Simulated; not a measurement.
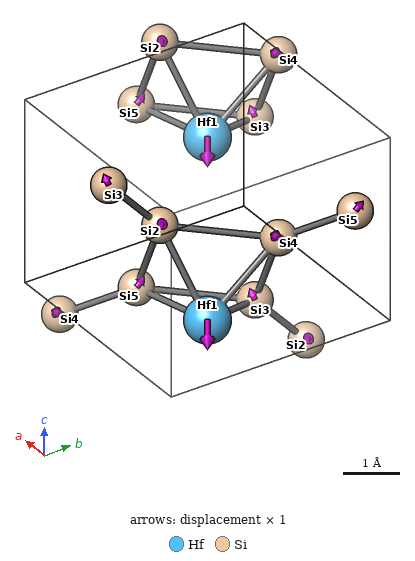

A relaxation of solid HfSi₄ (a generated structure, set up in P4mm) (coarse preliminary run). The starting structure is drawn; purple arrows show the displacements (the part carried along by the change of the cell is left out), at their true length.

The picture is a ball-and-stick view of the cell of the calculation, seen from a free direction.

All numbers below come from an electronic-structure code, DFT PBE, scalar-relativistic, plane waves, PAW. (plane-wave cutoff 420 eV; k-point mesh 4 × 4 × 4; occupations gaussian; smearing width 0.1 eV; no spin polarisation; cell and atoms relaxed; force threshold 0.04 eV/Å; at most 70 steps)

What did the optimiser do to the structure, and how much energy did it gain?

Answer. The energy falls by 5372 meV per atom in 8 accepted moves (10 points after the start). The largest force component goes from 33 to 0.0033 eV/Å. The pressure goes from 135.59 to 0.23 GPa. At 2 points the geometry stayed and the basis and grid were re-selected for the new cell (energy shift of 34.5 meV per atom at most each time). The atom that moves furthest relative to the cell is Hf1 (0.64 Å along −c). By element the largest moves are Hf 0.64 Å, Si 0.25 Å. The drawn cell changes as follows: a = b 4.703 → 5.767 Å (+22.6 %), c 3.835 → 4.326 Å (+12.8 %); the volume changes by +69.6 %. Some distances before and after: Hf1–Si2 1.948 → 2.744 Å, Si2–Si3 1.645 → 2.389 Å, Si2–Si3 (another image) 3.058 → 3.378 Å, Hf1–Si2 (another image) 3.040 → 2.744 Å. Bond angles that change, for instance: Si2–Hf1–Si3 103.4° → 76.0°, Hf1–Si3–Si2 141.7° → 128.0°, Hf1–Si3–Si4 56.3° → 64.2°. The space group (tolerance 0.01 Å) goes from P4mm (No. 99) to P4/mmm (No. 123). The run took 2.1 min on 1 thread of Intel(R) Xeon(R) Processor @ 2.50GHz (Skylake/Cascade Lake) (shared host), peak memory 0.41 GiB.

Limits of the set-up: the k-point mesh may be coarse for a cell with partly filled bands.
